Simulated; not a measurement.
## Ti: geometry relaxation (part 2 of 2)

Ti (1 atom in the cell); DFT, PBE, PAW with the program's default frozen-core files, scalar-relativistic, no spin polarisation; cutoff 420 eV, 18×18×16 k-mesh, Fermi–Dirac smearing of 0.1 eV. The structure was built on a prototype by a generator; it need not be a known phase. Its volume is 0.71 times that of the source entry. It belongs to a series of runs on one base structure; here: simple_hexagonal relaxed under pressure, PAW files.

Geometry of the input (Å; fractional positions):
```
2.4823  0.0000  0.0000
-1.2412  2.1497  0.0000
0.0000  0.0000  2.3334
Ti 0.0000  0.0000  0.0000
```

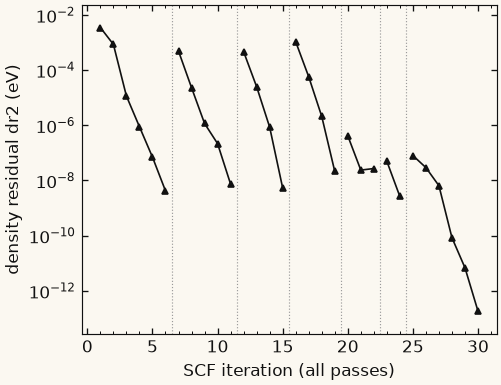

Figure 1. Convergence of the self-consistent field: density residual dr2 against the SCF iteration. The dotted lines part the SCF passes of the relaxation: geometry steps, rejected trials and re-solves on a re-selected basis. The 7 passes take 2 to 6 iterations each, 30 in all.

```
basis re-selected at this cell: Δ(F+E_penalty+E_count) = +1.559e-4 eV, ΔP = +0.020 GPa vs the last step (what re-selecting the basis moved, of the pressure what is left beyond the Pulay correction that the steps carried, after the strain that the cell walked since its last selection, with what the two solves' SCF thresholds leave and, on support functions, any second-order correction that the steps lacked; it is no measure of the basis error at this ecutwfc). This SCF's stress stands 2.40e-2 GPa from its target on what of the cell is left free (relax.cell.stress_tol is 3.40e-2 GPa) and its largest allowed force component is 0.00e0 eV/Å (relax.f_tol is 5.00e-3 eV/Å): within both
SCF converged after 6 iterations
Free energy (F): -2498.423845 eV
Harris-Foulkes:  -2498.423845 eV  (|F-HF|=0.00e0)
Internal energy: -2498.395823 eV  (E = F + TS)
E sigma→0 (E₀):  -2498.409834 eV
Entropy (-TS):   -0.028022 eV (-28.022 meV/atom)
Fermi energy:    19.679404 eV
--- Per-component energies (eV) ---
  E_band       = -75.665581
  E_kinetic    = 285.157891
  E_local      = -636.264359  (includes V_loc(G=0)·N_el)
  E_nonlocal   = 11.329280
  E_hartree    = 283.331462
  E_xc         = -100.763593
  E_vxc        = -126.450549  (∫ρ·V_xc dr)
  E_paw        = -1050.811427  (= ΣΔE_a)
  E_vpaw       = -176.100899  (= ΣTr[D̂ρ^β])
  E_aug_tail   = 0.000132  (compensation charges beyond the density's cutoff)
  E_ewald      = -1290.375209
  E_smearing   = -0.028022  (= −TS)
  E_closure    = 0.000000  (closes the sum)
  Σ components = -2498.423845   (vs F -2498.423845, Δ=0.00e0)
--- Forces (eV/Å), atoms counted from 1 ---
  atom   1  Ti     0.00000000     0.00000000     0.00000000
  max |Σ_I F_I| component: 0.00e0 eV/Å
--- Stress (GPa, compression-positive) ---
       68.024034       0.000000       0.000000
        0.000000      68.024034       0.000000
        0.000000       0.000000      68.011168
  P = ⅓ Tr σ = 68.0197 GPa (680.197 kbar)
--- Band table (eV; the first three rows and the last of 333) ---
  k-point 0: bands = ["-36.6350", "-11.7040", "-11.4173", "-11.4173", "13.5979", "17.4172", "20.9683", "20.9683", "25.6066", "25.6066"]
  k-point 1: bands = ["-36.6205", "-11.7938", "-11.4105", "-11.4105", "13.7386", "17.5350", "20.9941", "20.9941", "25.4953", "25.4953"]
  k-point 2: bands = ["-36.5791", "-12.0454", "-11.3909", "-11.3909", "14.1358", "17.8786", "21.0682", "21.0682", "25.1875", "25.1875"]
  k-point 332: bands = ["-35.5957", "-13.2034", "-12.8524", "-12.8524", "17.3404", "17.3404", "21.5373", "21.5373", "26.4535", "33.6238"]
--- Relaxed structure (6 steps of the walk, 6 accepted, 1 SCFs on fresh bases) ---
  F+E_penalty+E_count = -2498.42384520 eV   max|allowed force component| = 0.000e0 eV/Å   (the final SCF, on the basis selected at the relaxed cell)
  cell:  # Å, volume = 12.1124 Å³
    - [2.428614661058393, 2.8243027707922187e-11, 0.0]
    - [-1.2143073305536558, 2.1032419924657813, 0.0]
    - [0.0, 0.0, 2.371270648088389]
  atoms:
    - { symbol: Ti, position: [0.0, 0.0, 0.0] }
```

## File rho_z.tsv
```
# z_ang	rho[e/angstrom^3]
# format = dft-planar-average/11
# lattice	2.428614661	0.000000000	0.000000000
# lattice	-1.214307331	2.103241992	0.000000000
# lattice	0.000000000	0.000000000	2.371270648
# sites	1
# site	22	0.000000000	0.000000000	0.000000000
0.000000	2.243185e0
0.148204	2.093179e0
0.296409	1.687392e0
0.444613	1.165065e0
0.592818	7.104240e-1
0.741022	4.329456e-1
0.889226	3.129459e-1
1.037431	2.717028e-1
1.185635	2.610751e-1
1.333840	2.717028e-1
1.482044	3.129459e-1
1.630249	4.329456e-1
1.778453	7.104240e-1
1.926657	1.165065e0
2.074862	1.687392e0
2.223066	2.093179e0
```

## File v_z.tsv
```
# z_ang	v_es[eV]	v_tot[eV]
# format = dft-planar-average/11
# xc	pbe
# density_cutoff_ev	1680
# datasets	Ti=:simpson_from_first_knot:soft
# lattice	2.428614661	0.000000000	0.000000000
# lattice	-1.214307331	2.103241992	0.000000000
# lattice	0.000000000	0.000000000	2.371270648
# sites	1
# site	22	0.000000000	0.000000000	0.000000000
0.000000	9.661437e-1	-1.461730e1
0.148204	1.450775e0	-1.391421e1
0.296409	2.947054e0	-1.175774e1
0.444613	5.499235e0	-8.203887e0
0.592818	8.936589e0	-3.573340e0
0.741022	1.270686e1	1.294361e0
0.889226	1.596423e1	5.281475e0
1.037431	1.787337e1	7.420566e0
1.185635	1.840442e1	7.915998e0
1.333840	1.787337e1	7.420566e0
1.482044	1.596423e1	5.281475e0
1.630249	1.270686e1	1.294361e0
1.778453	8.936589e0	-3.573340e0
1.926657	5.499235e0	-8.203887e0
2.074862	2.947054e0	-1.175774e1
2.223066	1.450775e0	-1.391421e1
```

## Trajectory as extended XYZ (Å, eV, eV/Å), 7 frames, from step=1 to step=7
```
1
Lattice="2.4823 0.0000 0.0000 -1.2412 2.1497 0.0000 0.0000 0.0000 2.3334" Properties=species:S:1:pos:R:3:forces:R:3 step=1 energy=-2498.55097 pressure_GPa=60.20
Ti    0.0000    0.0000    0.0000    0.0000   0.0000   0.0000
1
Lattice="2.4509 0.0000 0.0000 -1.2254 2.1225 0.0000 0.0000 0.0000 2.3273" Properties=species:S:1:pos:R:3:forces:R:3 step=2 energy=-2498.41674 pressure_GPa=68.12
Ti    0.0000    0.0000    0.0000    0.0000   0.0000   0.0000
1
Lattice="2.4391 0.0000 0.0000 -1.2195 2.1123 0.0000 0.0000 0.0000 2.3415" Properties=species:S:1:pos:R:3:forces:R:3 step=3 energy=-2498.40141 pressure_GPa=69.13
Ti    0.0000    0.0000    0.0000    0.0000   0.0000   0.0000
1
Lattice="2.4273 0.0000 0.0000 -1.2136 2.1021 0.0000 0.0000 0.0000 2.3695" Properties=species:S:1:pos:R:3:forces:R:3 step=4 energy=-2498.41446 pressure_GPa=68.54
Ti    0.0000    0.0000    0.0000    0.0000   0.0000   0.0000
1
Lattice="2.4289 0.0000 0.0000 -1.2144 2.1035 0.0000 0.0000 0.0000 2.3713" Properties=species:S:1:pos:R:3:forces:R:3 step=5 energy=-2498.42517 pressure_GPa=67.93
Ti    0.0000    0.0000    0.0000    0.0000   0.0000   0.0000
1
Lattice="2.4286 0.0000 0.0000 -1.2143 2.1032 0.0000 0.0000 0.0000 2.3713" Properties=species:S:1:pos:R:3:forces:R:3 step=6 energy=-2498.42400 pressure_GPa=68.00
Ti    0.0000    0.0000    0.0000    0.0000   0.0000   0.0000
1
Lattice="2.4286 0.0000 0.0000 -1.2143 2.1032 0.0000 0.0000 0.0000 2.3713" Properties=species:S:1:pos:R:3:forces:R:3 step=7 energy=-2498.42384 pressure_GPa=68.02
Ti    0.0000    0.0000    0.0000    0.0000   0.0000   0.0000
```

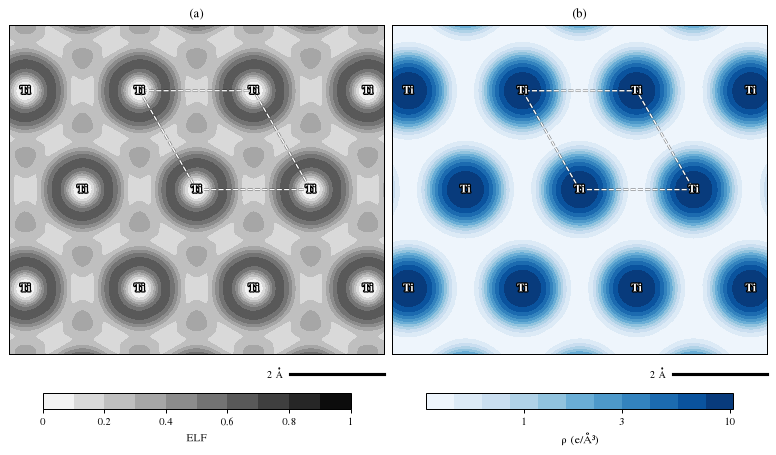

Figure 2. (a) ELF; (b) valence electron density on the (001) plane of the conventional cell. Ti–Ti (2.43 Å): ρ is about 0.37 e/Å³ halfway; the ELF is about 0.15 at the midpoint; no localised pair between them. Away from the nuclei the density in this plane falls to 0.33 e/Å³ at its lowest. The strong features right at Ti lie inside the PAW spheres (semicore, d or f shells) and say nothing about bonding. The plotted fields are those of the smooth pseudo-waves, so they aren't physical inside the PAW spheres.

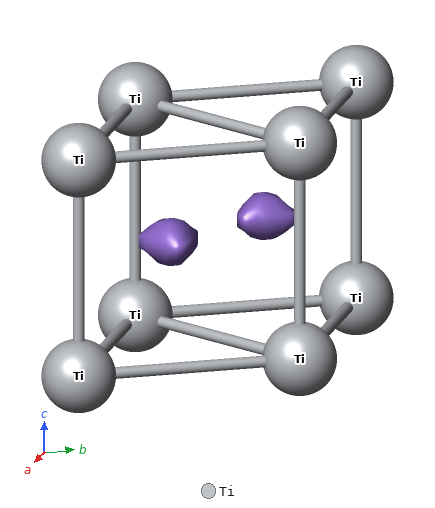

Figure 3. Isosurface of the ELF at 0.6 (purple), seen slightly off an axis. Core shells and regions of very low density are left out. Sticks mark near contacts. The outline is the cell set on symmetry axes. Values along some short contacts: Ti–Ti (2.37 Å): the ELF is about 0.15 at the midpoint; no localised pair between them. Ti–Ti (2.43 Å): the ELF is about 0.15 at the midpoint (no localised pair between them).

## Results in brief

```tsv
quantity	value
outcome	converged
space group (tolerance 0.01 Å)	P6/mmm (191)
electrons treated	12
free energy	−2498.4238 eV
Fermi energy	19.679 eV
pressure	68.02 GPa
final volume	12.11 Å³
largest force (length of the vector) at the end	under 0.001 eV/Å
final cell	a = 2.429 Å, b = 2.429 Å, c = 2.371 Å, α = 90.00°, β = 90.00°, γ = 120.00°
hardware	1 thread of Arm Neoverse V1, 24 GiB of memory available, shared host
wall time	23 s
peak memory	0.34 GiB
```

## Remarks

The cell was relaxed to the target pressure of the input; what is minimised is then the enthalpy E + pV.
